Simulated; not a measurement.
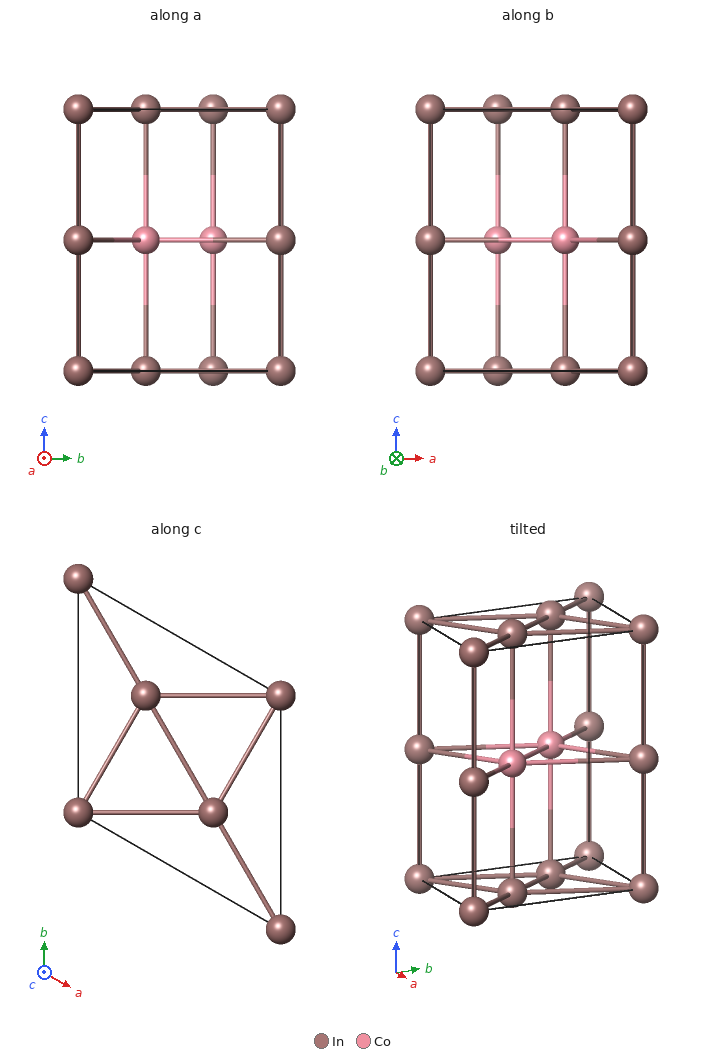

Drawn in the ball-and-stick manner and seen along the a axis, along the b axis, along the c axis and slightly off an axis. The lines enclose the conventional unit cell; boundary atoms appear with their images.

Lattice parameters: a = 5.1338 Å, b = 5.1338 Å, c = 5.7467 Å, α = 90.000°, β = 90.000°, γ = 120.000°.

From the views, write a CIF in P1 with every atom of the cell.

```cif
data_structure
_symmetry_space_group_name_H-M 'P 1'
_symmetry_Int_Tables_number 1
_cell_length_a 5.1338
_cell_length_b 5.1338
_cell_length_c 5.7467
_cell_angle_alpha 90.000
_cell_angle_beta 90.000
_cell_angle_gamma 120.000
_cell_volume 131.17
loop_
_atom_site_label
_atom_site_type_symbol
_atom_site_fract_x
_atom_site_fract_y
_atom_site_fract_z
_atom_site_occupancy
In1 In 0.3333 0.6667 0.0000 1
In2 In 0.6667 0.3333 0.0000 1
In3 In 0.0000 0.0000 0.0000 1
In4 In 0.0000 0.0000 0.5000 1
Co1 Co 0.3333 0.6667 0.5000 1
Co2 Co 0.6667 0.3333 0.5000 1
```

Provenance: a random cell made by a generator, so it need not be a real form of the compound. Cell shown after relaxation with DFT PBE, scalar-relativistic, plane waves, PAW.

Time and hardware: the PBE cell relaxation behind this (6 atoms in its input) took 1.7 min of wall time on 4 threads of AMD EPYC 7R43 (Zen 3), with a peak memory of 1.2 GiB. Launch command: `dft run input.yaml --threads 4 --pin off --max-ram 8192MiB --backend cpu --events-out ev --progress --plain --runs-dir out`. The host was shared, so the time is rough. The program was a development build.
